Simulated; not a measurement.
Run report: WS2, geometry relaxation

System: WS2 (P4/mmm, 3 atoms in the cell).
Method: DFT PBE, scalar-relativistic, plane waves, PAW, no spin polarisation.

The structure was made by a generator, so it may or may not be a known phase.

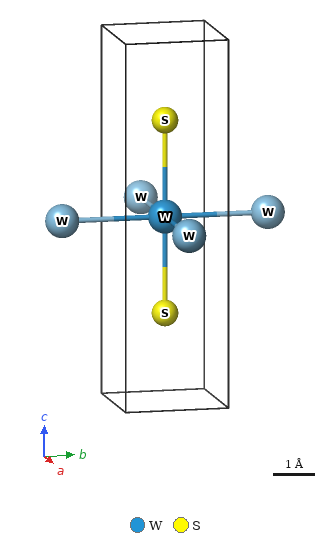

Figure 1. The input geometry (ball-and-stick view of the cell of the calculation, seen slightly off an axis; neighbours outside the cell are drawn fainter).

### The input
```yaml
crystal:
  lattice:
    - [2.6018176784, 0.0, 0.0]
    - [0.0, 2.6018176784, 0.0]
    - [0.0, 0.0, 9.2367743095]
  atoms:
    - { symbol: W, position: [0.5, 0.5, 0.5] }
    - { symbol: S, position: [0.5, 0.5, 0.7618805121] }
    - { symbol: S, position: [0.5, 0.5, 0.2381194879] }
basis:
  ecutwfc: 420
kpoints:
  mp_grid: { grid: [18, 18, 6] }
hamiltonian:
  xc: pbe
scf:
  occupations: { method: gaussian, width: 0.1 }
output:
  forces: true
  stress: true
  eigenvalues: true
  write_density: true
  write_potential: true
  elf: true
  volumetric_format: npy
relax:
  adjacent_minimum: "off"
  f_tol: 0.01
  max_steps: 80
  cell: { stress_tol: 0.05 }
```

Run on 1 thread of Arm Neoverse V1, 24 GiB of memory available, shared host.

Launched with:
```bash
dft run input.yaml --threads 1 --pin off --max-ram 2048MiB --backend cpu --events-out ev --progress --plain --runs-dir out
```

### Output
```
Engine: dft, aarch64-unknown-linux-gnu
Pseudopotentials: kind: paw
Pseudopotential: W, paw, valence charge 14, recommended cutoff 420 eV (normal), W.paw
Pseudopotential: S, paw, valence charge 6, recommended cutoff 420 eV (normal), S.paw
Functional definition: PBE
  parameter kappa = 0.804
  parameter beta = 0.06672455060314922
  exchange = pbe_x(kappa = kappa, mu = beta*pi^2/3)
  correlation = pbe_c(beta = beta)
Crystal: 3 atoms, lattice volume = 62.528 Å³
Basis set: ecut = 420 eV, 1235 PW (Γ), exchange–correlation on 36×36×128 points (8 copies of the dense FFT grid, shifted against one another)
Bands: 17, of which v1, the nominal top of the filled ones, is band 13 counted from 1 (12 counted from 0)
Symmetry: 16 space group operations
Space group: P4/mmm (ITA 123), of the structure as read, at distance tolerance 4.0e-5 Å
k-points: 220 of 1944
Non-local potential: W, projectors of the file, l = 0: 3, l = 1: 2, l = 2: 2, l = 3: 1
Non-local potential: S, projectors of the file, l = 0: 2, l = 1: 2, l = 2: 2
PAW form: soft (Blöchl's): semilocal exchange-correlation on the pseudo side does not see the compensation charge
PAW one-centre angular grid: W, 590 points (default); XC on 64 Gauss nodes
PAW one-centre angular grid: S, 110 points (default); XC on 64 Gauss nodes
Initial density: superposition of atomic densities (neutral atoms: chi_scale 0, normalization atom), corrected by the library's trained network
Initial wavefunctions: pseudopotential atomic-orbital guess
Functional: x = pbe(κ = 0.804, μ = 0.2195149727645171), c = pbe(β = 0.06672455060314922)
SCF iter   1: F=—  HF=-12187.356021 eV  |F-HF|=—  |Δ(HF+E_count)|=         —  Δρ=6.45e-3  dr2=1.18e-1  ethr=1.77e-3  ⟨swp⟩=6.0  Hψ=21497  notcnv=0
preconditioner: auto → LDOS  [metal: Δε(μ)=0.002 eV  Ē_g=7.632 eV  σ=0.100 eV  W_gap=0.01  n_scr=6 (ndim 8)  ℏωp=19.9 eV  f_vac=0.134  D(μ)=2.42/eV (n_scr^D=18)  β→1.0]
SCF iter   2: F=—  HF=-12187.346546 eV  |F-HF|=—  |Δ(HF+E_count)|=   9.48e-3  Δρ=2.02e-3  dr2=7.08e-3  ethr=4.54e-4  ⟨swp⟩=1.1  Hψ=5516  notcnv=0
SCF iter   3: F=—  HF=-12187.346155 eV  |F-HF|=—  |Δ(HF+E_count)|=   3.91e-4  Δρ=4.77e-4  dr2=5.15e-4  ethr=2.72e-5  ⟨swp⟩=1.0  Hψ=3657  notcnv=0
SCF iter   4: F=—  HF=-12187.346107 eV  |F-HF|=—  |Δ(HF+E_count)|=   4.71e-5  Δρ=1.34e-4  dr2=3.86e-5  ethr=1.98e-6  ⟨swp⟩=2.0  Hψ=5161  notcnv=0
SCF iter   5: F=—  HF=-12187.346217 eV  |F-HF|=—  |Δ(HF+E_count)|=   1.09e-4  Δρ=3.17e-5  dr2=5.98e-7  ethr=1.49e-7  ⟨swp⟩=2.0  Hψ=5450  notcnv=0
SCF iter   6: F=-12187.346217 eV  HF=-12187.346217 eV  |F-HF|=1.91e-8  |Δ(HF+E_count)|=   1.26e-7  Δρ=7.01e-6  dr2=4.78e-8  ethr=3.85e-10  ⟨swp⟩=12.8  Hψ=31157  notcnv=0
SCF 1 converged in 6 iterations: F = -12187.346217 eV  dr2 = 4.78e-8
  greatest PAW one-centre occupation: 1.000 electrons in one spin orbital (limit 2), on the W atom at site 0 (counted from 0), in its partial waves of l = 0
relax step   1: F+E_penalty+E_count = -12187.34621688 eV  Δ(F+E_penalty+E_count) = +0.000e0 eV  max|allowed force component| = 2.421e-1 eV/Å  Δτ_max = 0.0000 Å  P = +0.941 GPa  Ω = 62.528 Å³  (6 SCF iters, dr2 threshold 1.00e-7 eV, accepted)
Crystal: 3 atoms, lattice volume = 62.491 Å³
Initial density: handed on by an earlier stage of this run
Initial wavefunctions: those handed on with the density
iter 1 solved again at ethr=8.05e-6 eV; its pass at ethr=3.10e-3 eV (dr2=2.09e-3 eV) is discarded
SCF iter   1: F=—  HF=-12187.353719 eV  |F-HF|=—  |Δ(HF+E_count)|=         —  Δρ=2.29e-3  dr2=2.22e-3  ethr=8.05e-6  ⟨swp⟩=2.3  Hψ=22555  notcnv=0
preconditioner: auto → LDOS  [metal: Δε(μ)=0.005 eV  Ē_g=7.640 eV  σ=0.100 eV  W_gap=0.03  n_scr=6 (ndim 8)  ℏωp=19.9 eV  f_vac=0.131  D(μ)=2.68/eV (n_scr^D=28)  β→1.0]
SCF iter   2: F=—  HF=-12187.353177 eV  |F-HF|=—  |Δ(HF+E_count)|=   5.42e-4  Δρ=6.08e-4  dr2=1.60e-4  ethr=8.05e-6  ⟨swp⟩=2.2  Hψ=6284  notcnv=0
SCF iter   3: F=—  HF=-12187.353335 eV  |F-HF|=—  |Δ(HF+E_count)|=   1.58e-4  Δρ=1.24e-4  dr2=1.44e-5  ethr=6.14e-7  ⟨swp⟩=2.0  Hψ=6516  notcnv=0
SCF iter   4: F=—  HF=-12187.353332 eV  |F-HF|=—  |Δ(HF+E_count)|=   2.70e-6  Δρ=4.54e-5  dr2=3.76e-6  ethr=5.56e-8  ⟨swp⟩=2.1  Hψ=5608  notcnv=0
SCF iter   5: F=-12187.353332 eV  HF=-12187.353332 eV  |F-HF|=3.35e-8  |Δ(HF+E_count)|=   5.04e-7  Δρ=1.20e-5  dr2=9.89e-8  ethr=1.15e-9  ⟨swp⟩=9.3  Hψ=30494  notcnv=0
SCF 2 converged in 5 iterations: F = -12187.353332 eV  dr2 = 9.89e-8
relax step   2: F+E_penalty+E_count = -12187.35333183 eV  Δ(F+E_penalty+E_count) = -7.115e-3 eV  max|allowed force component| = 9.010e-3 eV/Å  Δτ_max = 0.0284 Å  P = -0.496 GPa  Ω = 62.491 Å³  energy of the carried Pulay correction = +5.009e-6 eV  (5 SCF iters, dr2 threshold 3.00e-7 eV, accepted)
Crystal: 3 atoms, lattice volume = 62.026 Å³
Basis set: ecut = 420 eV, 1227 PW (Γ), exchange–correlation on 36×36×128 points (8 copies of the dense FFT grid, shifted against one another)
iter 1 solved again at ethr=4.65e-5 eV; its pass at ethr=3.10e-3 eV (dr2=1.21e-2 eV) is discarded
SCF iter   1: F=—  HF=-12187.355448 eV  |F-HF|=—  |Δ(HF+E_count)|=         —  Δρ=1.71e-3  dr2=1.21e-2  ethr=4.65e-5  ⟨swp⟩=1.0  Hψ=20271  notcnv=0
preconditioner: auto → LDOS  [metal: Δε(μ)=0.010 eV  Ē_g=7.674 eV  σ=0.100 eV  W_gap=0.06  n_scr=6 (ndim 8)  ℏωp=20.0 eV  f_vac=0.128  D(μ)=2.38/eV (n_scr^D=18)  β→1.0]
SCF iter   2: F=—  HF=-12187.354439 eV  |F-HF|=—  |Δ(HF+E_count)|=   1.01e-3  Δρ=5.04e-4  dr2=2.27e-4  ethr=4.65e-5  ⟨swp⟩=1.0  Hψ=3740  notcnv=0
SCF iter   3: F=—  HF=-12187.354623 eV  |F-HF|=—  |Δ(HF+E_count)|=   1.84e-4  Δρ=1.80e-4  dr2=8.39e-5  ethr=8.71e-7  ⟨swp⟩=2.0  Hψ=5426  notcnv=0
SCF iter   4: F=—  HF=-12187.354613 eV  |F-HF|=—  |Δ(HF+E_count)|=   9.87e-6  Δρ=5.36e-5  dr2=4.02e-6  ethr=3.23e-7  ⟨swp⟩=2.0  Hψ=5236  notcnv=0
SCF iter   5: F=-12187.354612 eV  HF=-12187.354612 eV  |F-HF|=6.86e-9  |Δ(HF+E_count)|=   1.11e-6  Δρ=8.66e-6  dr2=3.20e-8  ethr=1.15e-9  ⟨swp⟩=12.4  Hψ=31185  notcnv=0
SCF 3 converged in 5 iterations: F = -12187.354612 eV  dr2 = 3.20e-8
relax step   3: F+E_penalty+E_count = -12187.35461199 eV  Δ(F+E_penalty+E_count) = -1.280e-3 eV  max|allowed force component| = 2.997e-3 eV/Å  Δτ_max = 0.0066 Å  P = -0.042 GPa  Ω = 62.026 Å³  energy of the carried Pulay correction = +6.780e-5 eV  (5 SCF iters, dr2 threshold 3.00e-7 eV, accepted)
Initial wavefunctions: pseudopotential atomic-orbital guess (no wavefunctions were taken with the density)
iter 1 solved again at ethr=6.57e-8 eV; its pass at ethr=3.10e-3 eV (dr2=1.71e-5 eV) is discarded
SCF iter   1: F=—  HF=-12187.354357 eV  |F-HF|=—  |Δ(HF+E_count)|=         —  Δρ=1.48e-5  dr2=4.74e-8  ethr=6.57e-8  ⟨swp⟩=3.8  Hψ=32782  notcnv=0
preconditioner: auto → LDOS  [metal: Δε(μ)=0.004 eV  Ē_g=7.687 eV  σ=0.100 eV  W_gap=0.02  n_scr=6 (ndim 8)  ℏωp=20.0 eV  f_vac=0.128  D(μ)=2.54/eV (n_scr^D=18)  β→1.0]
SCF iter   2: F=—  HF=-12187.354548 eV  |F-HF|=—  |Δ(HF+E_count)|=   1.91e-4  Δρ=4.48e-6  dr2=1.68e-8  ethr=1.82e-10  ⟨swp⟩=3.1  Hψ=8016  notcnv=0
SCF iter   3: F=—  HF=-12187.354548 eV  |F-HF|=—  |Δ(HF+E_count)|=   1.02e-8  Δρ=1.51e-6  dr2=2.08e-9  ethr=6.48e-11  ⟨swp⟩=2.0  Hψ=5293  notcnv=0
SCF iter   4: F=—  HF=-12187.354548 eV  |F-HF|=—  |Δ(HF+E_count)|=   1.00e-9  Δρ=8.59e-7  dr2=1.53e-9  ethr=8.00e-12  ⟨swp⟩=2.0  Hψ=5686  notcnv=0
SCF iter   5: F=-12187.354548 eV  HF=-12187.354548 eV  |F-HF|=0.00e0  |Δ(HF+E_count)|=  2.26e-10  Δρ=1.18e-7  dr2=1.76e-11  ethr=1.00e-12  ⟨swp⟩=6.2  Hψ=21593  notcnv=0
SCF 4 converged in 5 iterations: F = -12187.354548 eV  dr2 = 1.76e-11
relax step   4: F+E_penalty+E_count = -12187.35454816 eV  Δ(F+E_penalty+E_count) = +6.383e-5 eV  max|allowed force component| = 2.951e-3 eV/Å  Δτ_max = 0.0000 Å  P = -0.043 GPa  Ω = 62.026 Å³  stress off target by 4.93e-2 GPa  SCF on the basis re-selected at this cell (its energy is not comparable with the rows above)  (5 SCF iters)
```

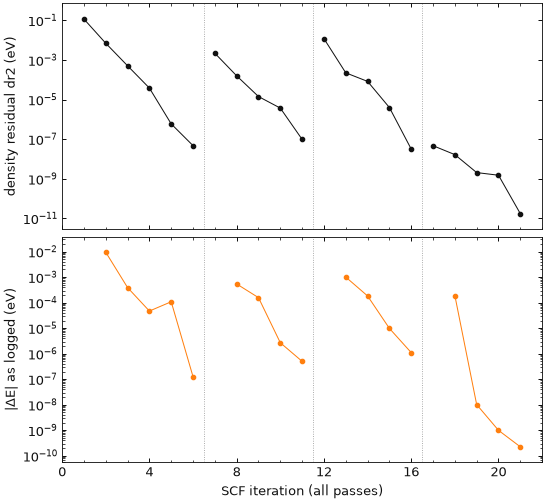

Figure 2. Convergence of the self-consistent field: density residual dr2 and size of the energy change against the SCF iteration. The dotted lines part the SCF passes of the relaxation: geometry steps, rejected trials and re-solves on a re-selected basis. The passes take 6, 5, 5 and 5 iterations.

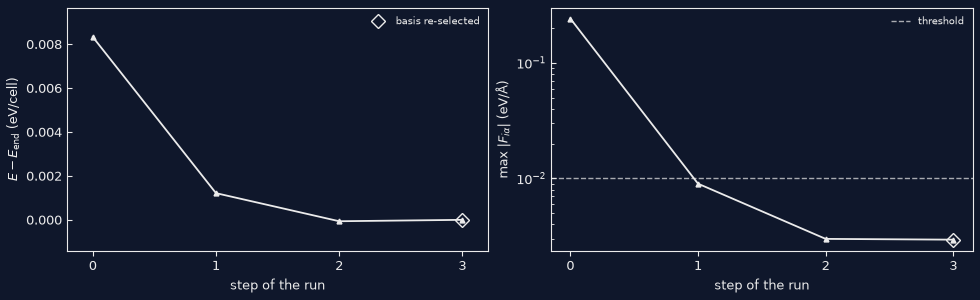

Figure 3. Progress of the relaxation, step by step (the first geometry is step 0 here and step 1 in the log).

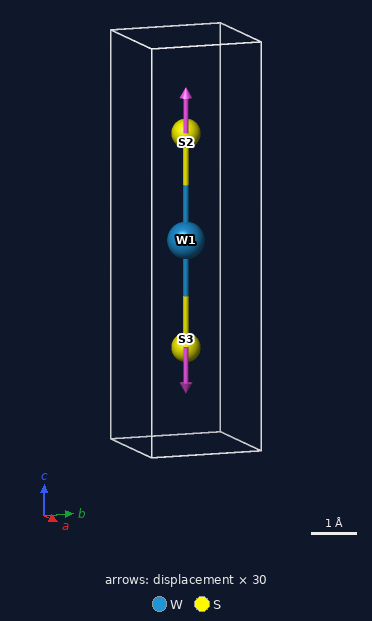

Figure 4. The starting structure with the displacements (without the part carried along by the change of the cell) as pink arrows, magnified 30 times (ball-and-stick view of the cell of the calculation, seen slightly off an axis). The largest moves relative to the cell, 0.035 Å, are those of S2 and S3. W stays in place. The drawn cell changes as follows: a = b 2.602 → 2.592 Å (−0.4 %), c 9.237 → 9.234 Å (0.0 %); the volume changes by −0.8 %. Among the contacts that change: W1–S2 2.419 → 2.453 Å, W1–W1 2.602 → 2.592 Å. The space group stays P4/mmm (No. 123). Over 2 geometry steps the energy falls by 8.4 meV per cell of the calculation. Largest force component: 0.24 eV/Å at the start, 0.003 eV/Å at the end. The pressure goes from 0.94 to −0.04 GPa. A last SCF at the same geometry on a re-selected plane-wave basis shifts the energy by +0.1 meV per cell of the calculation. (Atoms are counted from 1 in the order of the input.)

```
basis re-selected at this cell: Δ(F+E_penalty+E_count) = +6.383e-5 eV, ΔP = -0.001 GPa vs the last step (what re-selecting the basis moved, of the pressure what is left beyond the Pulay correction that the steps carried, after the strain that the cell walked since its last selection, with what the two solves' SCF thresholds leave and, on support functions, any second-order correction that the steps lacked; it is no measure of the basis error at this ecutwfc). This SCF's stress stands 4.93e-2 GPa from its target on what of the cell is left free (relax.cell.stress_tol is 5.00e-2 GPa) and its largest allowed force component is 2.95e-3 eV/Å (relax.f_tol is 1.00e-2 eV/Å): within both
SCF converged after 5 iterations
Free energy (F): -12187.354548 eV
Harris-Foulkes:  -12187.354548 eV  (|F-HF|=0.00e0)
Internal energy: -12187.341854 eV  (E = F + TS)
E sigma→0 (E₀):  -12187.348201 eV
Entropy (-TS):   -0.012694 eV (-4.231 meV/atom)
Fermi energy:    9.275438 eV
--- Per-component energies (eV) ---
  E_band       = -232.411184
  E_kinetic    = 659.231228
  E_local      = -2808.352939  (includes V_loc(G=0)·N_el)
  E_nonlocal   = 61.093425
  E_hartree    = 1200.574801
  E_xc         = -458.446452
  E_vxc        = -410.216747  (∫ρ·V_xc dr)
  E_paw        = -9763.315721  (= ΣΔE_a)
  E_vpaw       = -135.315464  (= ΣTr[D̂ρ^β])
  E_aug_tail   = -0.000060  (compensation charges beyond the density's cutoff)
  E_ewald      = -1078.126136
  E_smearing   = -0.012694  (= −TS)
  E_closure    = 0.000000  (closes the sum)
  Σ components = -12187.354548   (vs F -12187.354548, Δ=0.00e0)
--- Forces (eV/Å), atoms counted from 1 ---
  atom   1  W      0.00000000     0.00000000     0.00000000
  atom   2  S      0.00000000     0.00000000    -0.00295077
  atom   3  S      0.00000000     0.00000000     0.00295077
  max |Σ_I F_I| component: 4.34e-19 eV/Å
--- Stress (GPa, compression-positive) ---
       -0.039185       0.000000       0.000000
        0.000000      -0.039185       0.000000
        0.000000       0.000000      -0.049282
  P = ⅓ Tr σ = -0.0426 GPa (-0.426 kbar)
--- Band table (eV; the first three rows and the last of 220) ---
  k-point 0: bands = ["-64.5233", "-28.9645", "-28.0380", "-28.0380", "-6.3932", "-6.0880", "2.0605", "4.2105", "4.6049", "5.4038", "10.7557", "10.7557", "11.4645", "11.5829", "11.5829", "13.2111", "13.2111"]
  k-point 1: bands = ["-64.5233", "-28.9645", "-28.0380", "-28.0380", "-6.3875", "-6.0947", "2.0870", "4.2133", "4.5450", "5.4038", "10.7546", "10.7546", "11.5855", "11.5855", "11.6731", "13.2091", "13.2091"]
  k-point 2: bands = ["-64.5233", "-28.9645", "-28.0380", "-28.0380", "-6.3751", "-6.1092", "2.1428", "4.2242", "4.4193", "5.4038", "10.7523", "10.7523", "11.5906", "11.5906", "12.2410", "13.2051", "13.2051"]
  k-point 219: bands = ["-64.2928", "-29.2864", "-29.2864", "-28.6334", "-0.9666", "-0.5918", "4.1387", "4.1387", "4.3801", "4.6026", "4.6026", "7.0251", "8.4016", "8.4016", "8.7568", "12.9981", "13.6168"]
--- Relaxed structure (3 steps of the walk, 3 accepted, 1 SCFs on fresh bases) ---
  F+E_penalty+E_count = -12187.35454816 eV   max|allowed force component| = 2.951e-3 eV/Å   (the final SCF, on the basis selected at the relaxed cell)
  cell:  # Å, volume = 62.0264 Å³
    - [2.5917275493609435, 1.2624843259878672e-34, 0.0]
    - [1.2624843259878672e-34, 2.5917275493609435, 0.0]
    - [0.0, 0.0, 9.23416923154955]
  atoms:
    - { symbol: W, position: [0.5, 0.5, 0.5] }
    - { symbol: S, position: [0.5, 0.5, 0.7656605816656936] }
    - { symbol: S, position: [0.5, 0.5, 0.23433941833430635] }
```

### Trajectory as extended XYZ (Å, eV, eV/Å), 4 frames, from step=1 to step=4
```
3
Lattice="2.6018 0.0000 0.0000 0.0000 2.6018 0.0000 0.0000 0.0000 9.2368" Properties=species:S:1:pos:R:3:forces:R:3 step=1 energy=-12187.34622 pressure_GPa=0.94
W     1.3009    1.3009    4.6184    0.0000   0.0000   0.0000
S     1.3009    1.3009    7.0373    0.0000   0.0000   0.2421
S     1.3009    1.3009    2.1995    0.0000   0.0000  -0.2421
3
Lattice="2.6010 0.0000 0.0000 0.0000 2.6010 0.0000 0.0000 0.0000 9.2370" Properties=species:S:1:pos:R:3:forces:R:3 step=2 energy=-12187.35333 pressure_GPa=-0.50
W     1.3005    1.3005    4.6185    0.0000   0.0000   0.0000
S     1.3005    1.3005    7.0659    0.0000   0.0000   0.0090
S     1.3005    1.3005    2.1712    0.0000   0.0000  -0.0090
3
Lattice="2.5917 0.0000 0.0000 0.0000 2.5917 0.0000 0.0000 0.0000 9.2342" Properties=species:S:1:pos:R:3:forces:R:3 step=3 energy=-12187.35461 pressure_GPa=-0.04
W     1.2959    1.2959    4.6171    0.0000   0.0000   0.0000
S     1.2959    1.2959    7.0702    0.0000   0.0000  -0.0030
S     1.2959    1.2959    2.1639    0.0000   0.0000   0.0030
3
Lattice="2.5917 0.0000 0.0000 0.0000 2.5917 0.0000 0.0000 0.0000 9.2342" Properties=species:S:1:pos:R:3:forces:R:3 step=4 energy=-12187.35455 pressure_GPa=-0.04
W     1.2959    1.2959    4.6171    0.0000   0.0000   0.0000
S     1.2959    1.2959    7.0702    0.0000   0.0000  -0.0030
S     1.2959    1.2959    2.1639    0.0000   0.0000   0.0030
```

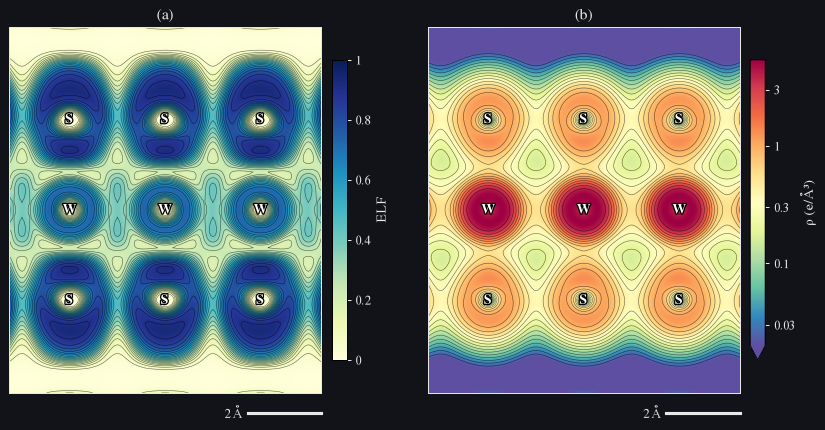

Figure 5. (a) electron localisation function; (b) valence charge density (pseudo) on the (100) plane of the conventional cell. Atoms in the plane: W and S. W–S (2.45 Å): ρ is about 0.57 e/Å³ halfway; the ELF is about 0.45 at the midpoint. W–W (2.59 Å): ρ is about 0.54 e/Å³ halfway; the ELF is about 0.40 at the midpoint; no localised pair between them. Away from the nuclei the density in this plane falls to 0.006 e/Å³ at its lowest. The strong features right at W lie inside the PAW spheres (semicore, d or f shells) and say nothing about bonding. In a PAW calculation such maps are meaningful between the atoms, not at the nuclei.

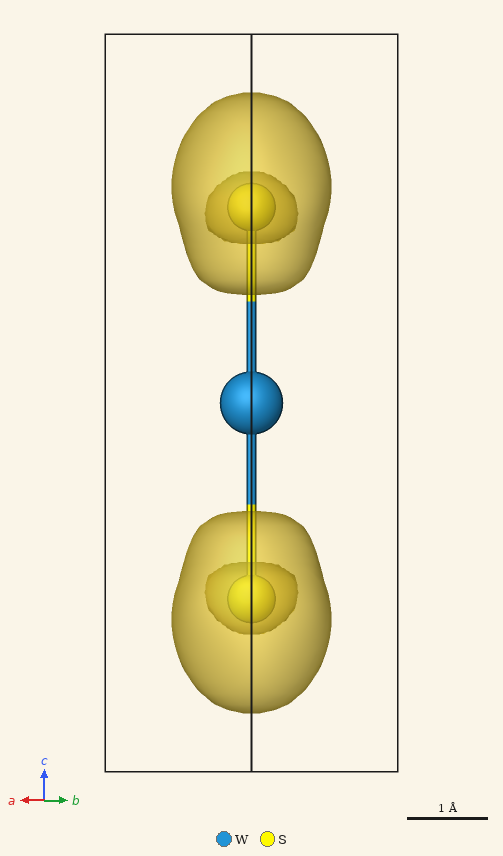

Figure 6. Isosurface of the ELF at 0.7 (yellow), seen along [110]. Only the valence region is drawn (cores and ρ < 0.01 e/Å³ removed). Sticks mark near contacts. The outline is the cell set on symmetry axes. Along the contacts the grid gives the following. W–S (2.45 Å): the ELF is about 0.45 at the midpoint. W–W (2.59 Å): the ELF is about 0.40 at the midpoint; no localised pair between them.

### Results in brief

```tsv
quantity	value
outcome	converged
space group (tolerance 0.01 Å)	P4/mmm (123)
electrons treated	26
free energy	−12187.3545 eV
Fermi energy	9.275 eV
gap on the k-point mesh	none (metallic)
pressure	−0.04 GPa
final volume	62.03 Å³
largest force (length of the vector) at the end	0.003 eV/Å
final cell	a = 2.592 Å, b = 2.592 Å, c = 9.234 Å, α = 90.00°, β = 90.00°, γ = 90.00°
wall time	59 s
peak memory	0.48 GiB
```

Spin–orbit coupling is left out, which matters for W.
